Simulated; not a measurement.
## Where Na_i (8-fold void) puts its levels in the gap of NaCl (Fm-3m)

Aim: at which Fermi levels does Na_i (8-fold void) in NaCl (Fm-3m) change its charge? The model is a cell of 54 host atoms with 1 Na put in.

Main program and level: unnamed code; place-levels on HSE06 runs: charge-transition levels and formation energies with image-charge correction and potential alignment at the atomic sites; PAW set soft_1.

In doubt: a hybrid run on one k-point (in some of the runs), which bears on gaps, levels and energies.

## (1) The structure

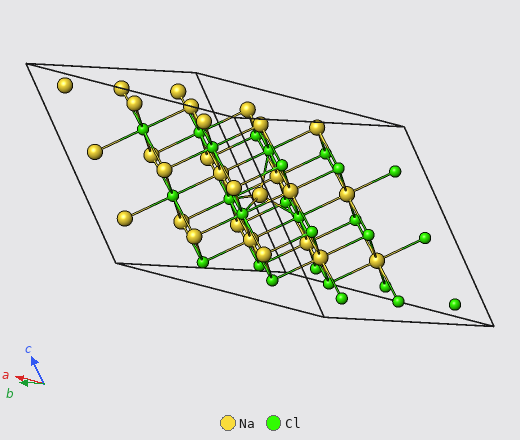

Start, viewed from a free direction; sodium yellow, chlorine green. Bonds to atoms that aren't drawn are left out.

The cell holds 55 atoms: 28 Na and 27 Cl. Cell: a = 11.883 Å, b = 11.883 Å, c = 11.883 Å, α = 60.0°, β = 60.0°, γ = 60.0°. It derives from NaCl (space group Fm-3m). Nearest the centre at fractional (0.250, 0.250, 0.917): Na55 at 0.00 Å, Na25 at 2.43 Å, Cl2 at 2.43 Å, Na19 at 2.43 Å, Na7 at 2.43 Å, Cl12 at 2.43 Å, Cl24 at 2.43 Å, Na29 at 2.43 Å.

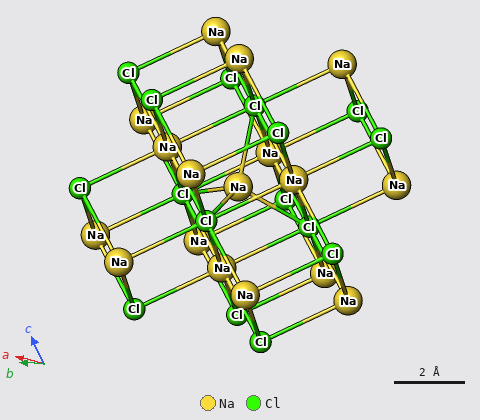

The atoms within 5 Å of the centre.

As a file:

```xyz
55
Lattice="0.0000 8.4029 8.4029 8.4029 0.0000 8.4029 8.4029 8.4029 0.0000" Properties=species:S:1:pos:R:3 pbc="T T T"
Na    0.0000    0.0000    0.0000
Cl    2.8010    2.8010    2.8010
Na    2.8010    2.8010    0.0000
Cl    5.6019    5.6019    2.8010
Na    5.6019    5.6019    0.0000
Cl    8.4029    8.4029    2.8010
Na    2.8010    0.0000    2.8010
Cl    5.6019    2.8010    5.6019
Na    5.6019    2.8010    2.8010
Cl    8.4029    5.6019    5.6019
Na    8.4029    5.6019    2.8010
Cl   11.2038    8.4029    5.6019
Na    5.6019    0.0000    5.6019
Cl    8.4029    2.8010    8.4029
Na    8.4029    2.8010    5.6019
Cl   11.2038    5.6019    8.4029
Na   11.2038    5.6019    5.6019
Cl   14.0048    8.4029    8.4029
Na    0.0000    2.8010    2.8010
Cl    2.8010    5.6019    5.6019
Na    2.8010    5.6019    2.8010
Cl    5.6019    8.4029    5.6019
Na    5.6019    8.4029    2.8010
Cl    8.4029   11.2038    5.6019
Na    2.8010    2.8010    5.6019
Cl    5.6019    5.6019    8.4029
Na    5.6019    5.6019    5.6019
Cl    8.4029    8.4029    8.4029
Na    8.4029    8.4029    5.6019
Cl   11.2038   11.2038    8.4029
Na    5.6019    2.8010    8.4029
Cl    8.4029    5.6019   11.2038
Na    8.4029    5.6019    8.4029
Cl   11.2038    8.4029   11.2038
Na   11.2038    8.4029    8.4029
Cl   14.0048   11.2038   11.2038
Na    0.0000    5.6019    5.6019
Cl    2.8010    8.4029    8.4029
Na    2.8010    8.4029    5.6019
Cl    5.6019   11.2038    8.4029
Na    5.6019   11.2038    5.6019
Cl    8.4029   14.0048    8.4029
Na    2.8010    5.6019    8.4029
Cl    5.6019    8.4029   11.2038
Na    5.6019    8.4029    8.4029
Cl    8.4029   11.2038   11.2038
Na    8.4029   11.2038    8.4029
Cl   11.2038   14.0048   11.2038
Na    5.6019    5.6019   11.2038
Cl    8.4029    8.4029   14.0048
Na    8.4029    8.4029   11.2038
Cl   11.2038   11.2038   14.0048
Na   11.2038   11.2038   11.2038
Cl   14.0048   14.0048   14.0048
Na    9.8034    9.8034    4.2014
```

The host's dielectric constants go in as inputs: 2.56 for the electrons alone, 6.02 with the ions, from a response run on this crystal (DFPT, PBEsol) at that run's own cell.

The cell's shortest repeat is 11.9 Å.

## (2) What was run first

Levels follow from differences of total energies between charge states, each relaxed by itself.

Random displacements of about 0.05 Å break the site symmetry at the start, so that the relaxation can reach a distorted minimum if there is one. Forces are taken at one point at (¼, ¼, ¼). The cell holds 1 electron more than the neutral one, with a uniform background that keeps it neutral on the whole.

One state's input; the others differ in charge, spin, start and seed, and in occupations where the table says so.

Input file qm1.relax/input.yaml:

```yaml
crystal:
  lattice:
    - [0.0, 2.80096063, 2.80096063]
    - [2.80096063, 0.0, 2.80096063]
    - [2.80096063, 2.80096063, 0.0]
  atoms:
    - { symbol: Na, position: [0.0, 0.0, 0.0] }
    - { symbol: Cl, position: [0.5, 0.5, 0.5] }
  supercell: [3, 3, 3]
  defects: [{ interstitial: { symbol: Na, position: [0.25, 0.25, 0.916667] } }]
total_charge: -1
basis:
  ecutwfc: 420
  xc_grid: 2
hamiltonian:
  xc: pbesol
  pseudopotentials: { kind: paw, paw: { folder: soft_1 }, xc_functional: pbe }
kpoints:
  mp_grid: { grid: [1, 1, 1], shift: [0.25, 0.25, 0.25] }
scf:
  occupations: { method: fixed }
  max_iter: 80
output:
  forces: true
  charged_corrections:
    epsilon: 2.56
    static_epsilon: 6.02
    defect_position: [0.25, 0.25, 0.916667]
relax:
  f_tol: 0.02
  max_steps: 60
  random_displacement: { amplitude: 0.05, seed: 8462 }
checkpoint:
  write: "../qm1.relax.run"
  compress: false
  write_wavefunctions: true
  write_every: 100000
```

Command:

```console
> dft run input.yaml --threads 4 --pin off --max-ram 14131MiB --backend cpu --events-out ev --progress --plain --runs-dir out
```

Exact exchange opens the gap and lessens the self-interaction that spreads bound carriers; this run is a single point that starts from the saved hybrid relaxation.

The run of this state that the levels use, under HSE06:

Input file qm1.hybq/input.yaml:

```yaml
crystal:
  checkpoint: "../qm1.hrelax.run"
  host: checkpoint
total_charge: -1
basis:
  ecutwfc: 420
  xc_grid: 2
hamiltonian:
  xc: hse06
  pseudopotentials: { kind: paw, paw: { folder: soft_1 } }
kpoints:
  mp_grid: { grid: [1, 1, 1], shift: [0.25, 0.25, 0.25] }
scf:
  occupations: { method: fixed }
  max_iter: 80
output:
  forces: true
  charged_corrections:
    epsilon: 2.56
    static_epsilon: 6.02
    defect_position: [0.25, 0.25, 0.916667]
  eigenvalues: true
  eigenstates: { localisation: true }
  populations: true
checkpoint:
  read: "../qm1.hrelax.run"
  write: "../qm1.hybq.run"
  compress: false
  write_wavefunctions: false
  write_every: 100000
```

Relaxations under PBEsol at one point at (¼, ¼, ¼); times on 4 threads of Arm Neoverse V2, shared host:

```tsv
charge	moment (μB)	occupations	outcome	steps	largest displacement against the far atoms (Å)	time
−1	0	fixed	converged	5	0.43	57 s
0	1	fixed	converged	5	0.43	1.9 min
+1	0	fixed	converged	5	0.43	54 s
```

Relaxations under HSE06 at the zone centre alone; times on 4 threads of Arm Neoverse V2, shared host:

```tsv
charge	moment (μB)	occupations	outcome	steps	largest displacement against the far atoms (Å)	time
−1	0	fixed	converged	1	0.43	87 s
0	1	fixed	converged	1	0.43	3 min
+1	0	fixed	converged	2	0.42	2.5 min
```

Single points under HSE06 at one point at (¼, ¼, ¼); times on 4 threads of Arm Neoverse V2, shared host:

```tsv
charge	moment (μB)	occupations	outcome	time
−1	0	fixed	converged	4.3 min
0	1	fixed	converged	13 min
+1	0	fixed	converged	4.3 min
```

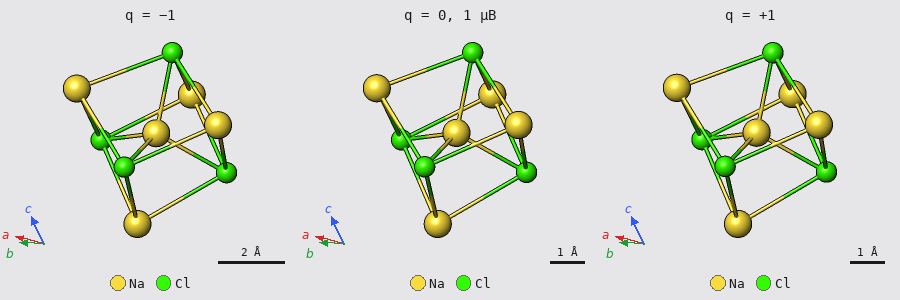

The structures near the centre after relaxation with HSE06, by charge.

Distances (Å) from Na55 to the nearest atoms after relaxation with HSE06:

```tsv
charge	moment (μB)	1.	2.	3.	4.	5.	6.
−1	0	Cl 2.53	Cl 2.53	Cl 2.53	Cl 2.53	Na 2.85	Na 2.85
0	1	Cl 2.51	Cl 2.51	Cl 2.51	Cl 2.51	Na 2.85	Na 2.85
+1	0	Cl 2.49	Cl 2.49	Cl 2.49	Cl 2.49	Na 2.84	Na 2.84
```

## (3) Placing the levels, HSE06

A charged cell interacts with its images and the background, and its potential has another zero than the host's. place-levels removes the first by a point-charge model, screened by the static dielectric constant since the ions have relaxed around the charge, and the second by comparing potentials at atoms far from the defect.

The host is a run of the defect-free crystal in the same cutoffs, grids and k-points, so that basis and sampling errors cancel in part in the differences. Its band edges come from a run of the primitive cell that searches the zone for them. Chemical potentials are energies per atom of Na (bcc), run with the same functional and cutoff.

Input file levels.hybq.yaml:

```yaml
host:
  run: host.hybq.run
  levels_from: { run: edges.hybq.run }
states: [qm1.hybq.run, q0_M1.hybq.run, qp1.hybq.run]
geometry_from:
  qm1.hybq.run: qm1.hrelax.run
  q0_M1.hybq.run: q0_M1.hrelax.run
  qp1.hybq.run: qp1.hrelax.run
chemical_potentials:
  Na:
    energy: -1486.53982
    dataset: <sha256 of the dataset>
```

Command:

```console
> dft place-levels levels.hybq.yaml -- --threads 4 --pin off --max-ram 14131MiB
```

Numbers of over 12 decimals in the logs are rounded to 6 here.

The program printed:

```text
[... repeated set-up lines and file paths are left out, and long positions are rounded to six places ...]
(+1/0) 6.272 eV above the valence edge, 0.293 eV under the conduction edge
(0/-1) 6.607 eV above the valence edge (+6.725 eV without the band-filling correction), in the conduction band
formation energy of charge +1: -3.297 eV with the Fermi level at the valence edge
formation energy of charge 0: +2.976 eV with the Fermi level at the valence edge
formation energy of charge -1: +9.582 eV with the Fermi level at the valence edge
  edges by hse06 of host.levels_from (edges.hybq.run), its mesh sampled to repeats of 23.77 Å (the valence edge +0.018 eV and the conduction edge -0.252 eV from those of the host's own run), gap 6.565 eV; the host is sampled to repeats of 11.88 Å
  the defect's cells are sampled to repeats of 11.88 Å, the host, or the run of its edges, is sampled otherwise than the defect (k-points, exchange mesh or basis.xc_grid), which stays in the figures (where the exchange mesh of a hybrid of a quarter of exact [...]
  charge +1: -70893.2728 eV with its correction of +0.468 eV, at epsilon 6.02, aligned at sites: +0.1421 eV, mean over 22 atomic sites at or beyond 5.94 Å from the defect at [0.2500, 0.2500, 0.9167], with +0.000000 for the charge's moments and without [...]
  charge 0: +0.000 eV for its dipole among its images, +0.000 omitted
  charge -1: -70879.8594 eV with its correction of +0.018 eV, at epsilon 6.02, aligned at sites: +0.3078 eV, mean over 22 atomic sites at or beyond 5.94 Å from the defect at [0.2500, 0.2500, 0.9167], with +0.000000 for the charge's moments and without [...]
  of the host: (host) the levels' run: its band edges are its mesh's, and a band can turn off it. A run with kpoints.band_path: { path: [VBM, CBM], npoints: 1 } finds the zone's
  of states[2] (qp1.hybq.run): how wide its charge is, is not read beside other atoms or cores, and a band state would take no correction. [...]
  of states[1] (q0_M1.hybq.run): its displacements don't fall off away from the defect: farther atoms stand 0.034 Å off the host's places. [...]
  of states[0] (qm1.hybq.run): how wide its charge is, is not read beside other atoms or cores, and a band state would take no correction. [...]
```

Run time: 0.18 s. Hardware: 4 threads of Arm Neoverse V2, shared host.

Levels between the charges placed, in eV above the valence top:

```tsv
	gap (eV)	(+1/0)	(0/−1)
HSE06	6.57	6.27	6.61
```

Corrections by state:

```tsv
charge	moment (μB)	image terms and alignment (eV)	band filling (eV)	ε used	over the lowest of its charge, as the program ranks them, band filling apart (eV)
+1	0.0	0.468	-	6.02	0.000
0	1.0	0.000	-	-	0.000
−1	0.0	0.018	-0.119	6.02	0.000
```

From the program's caveats on the states, each cut to its opening words:

- charge +1, −1: how wide its charge is, is not read beside other atoms or cores, and a band state would take no correction
- charge +1: its displacements don't fall off away from the defect: farther atoms stand 0.03 Å off the host's places
- charge 0 (1 μB): its displacements don't fall off away from the defect: farther atoms stand 0.034 Å off the host's places
- charge 0 (1 μB), −1: flagged: gap may close across zone
- charge 0 (1 μB): flagged: stability check not made
- charge −1: a band-filling correction moves a carrier to the host's band edge, which changes its energy by -0.119 eV
- charge −1: its alignment with the host at atomic sites is doubtful: the mean over the far sites moves by -0.0616 eV from their farther parts to their nearer, more than [...]
- charge −1: its displacements don't fall off away from the defect: farther atoms stand 0.037 Å off the host's places

The host's formation energy from the elements is -1.948 eV per atom; it sets how far the chemical potentials can move.

Limit set by the element alone; other compounds of these elements are not counted. Chemical potentials from the elements' reference states: Cl 0.00 eV, Na -3.90 eV. Formation energies (Cl-rich), with the Fermi level at the valence top and at the conduction bottom (gap 6.57 eV):

```tsv
charge	at valence top (eV)	at conduction bottom (eV)	correction included (eV)
+1	0.60	7.16	0.47
0	6.87	6.87	0.00
−1	13.48	6.91	-0.10
```

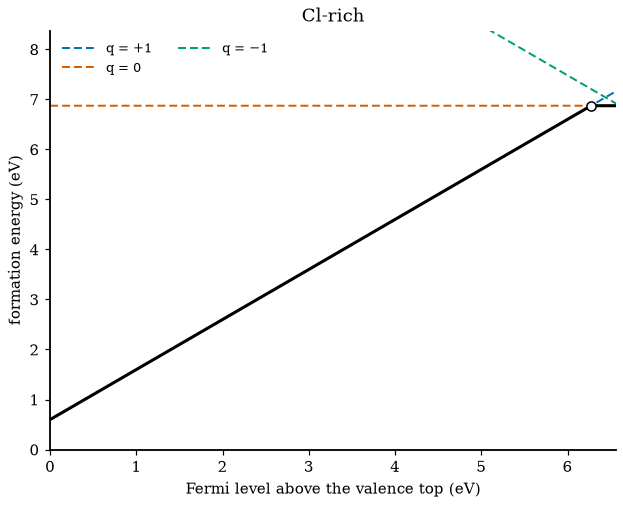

Formation energy against Fermi level; the thick line follows the lowest charge state and circles mark the transition levels.

Limit set by the element alone; other compounds of these elements are not counted. Chemical potentials from the elements' reference states: Na 0.00 eV, Cl -3.90 eV. Formation energy by charge state (Na-rich; gap 6.57 eV):

```tsv
charge	at valence top (eV)	at conduction bottom (eV)	correction included (eV)
+1	-3.30	3.27	0.47
0	2.98	2.98	0.00
−1	9.58	3.02	-0.10
```

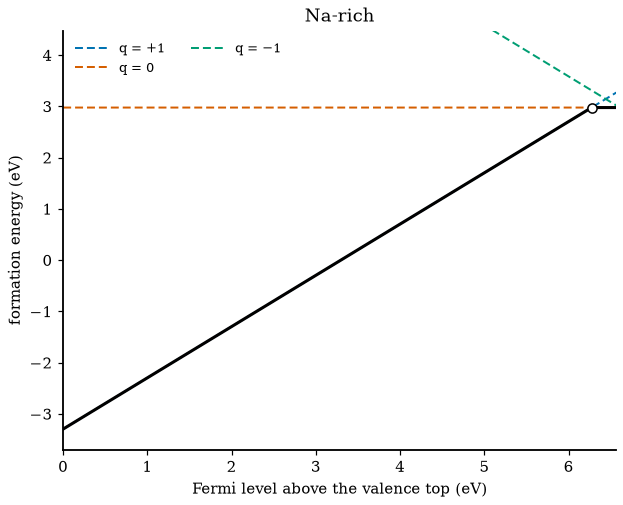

Formation energy against Fermi level; the thick line follows the lowest charge state and circles mark the transition levels.

## (4) What came out

```json
{
 "gap of the host": "6.57 eV (HSE06)",
 "level (plus 1/0)": "6.27 eV above the valence top",
 "level (0/minus 1)": "6.61 eV above the valence top, past the conduction bottom (6.73 eV above the valence top without the band-filling term)",
 "lowest of the charges placed, just above the valence top (0.02 eV)": "+1",
 "lowest of the charges placed, just below the conduction bottom (0.02 eV)": "0",
 "lowest formation energy at mid-gap of the charges run, Cl-rich": "3.88 eV",
 "lowest formation energy at mid-gap of the charges run, Na-rich": "-0.01 eV"
}
```

**Reading.** Of the charges placed (−1, 0 and +1), the lowest changes at 6.27 eV (+1/0) above the valence top, in a gap of 6.57 eV. (+1/0) lies nearer to a band edge than the share of the finite-size correction in it (0.47 eV), and that correction holds for a localised charge alone. Charges above +1 were not placed, so these runs say nothing of levels that involve them. States placed: +1 at 0 μB; 0 at 1 μB; −1 at 0 μB. Other spin states or structures, where not listed, weren't placed. The program finds carriers beyond a band edge of the host and adds a band-filling term at charge −1 (-0.12 eV); steps to such a charge show no bound level, and a defect level inside a band would be read the same way. The host's edges are those of its k-mesh, which holds the zone centre of the supercell; an edge off that mesh would narrow the gap. The band edges come from a mesh of the unit cell, which would miss an edge between its points. The program doubts the alignment of potentials for at least one state, a sign that the cell is small. Limits: one k-point off the zone centre stands for the whole zone; where a gas molecule sets a chemical potential or the host's formation energy, its binding is uncorrected.

[Logs are printed without paths, hosts, clocks, repeated set-up lines and the standing remarks that a program may print on its own settings, such as how far it seeks lower states.]

[Hosts, paths, dates, database ids (printed as entryN), source tags and the programs' standing remarks are cut or masked in the printed files.]

[Where a table of states has a column of steps, it counts the stored structures, which are thinned; the runs took as many ionic steps or more.]

[A defect's name tells the site on which it was built; relaxed atoms can leave that site.]

[For some hosts the program warned that the k-mesh of the response run may be too coarse for force constants and the static dielectric constant; such warnings are not shown here.]
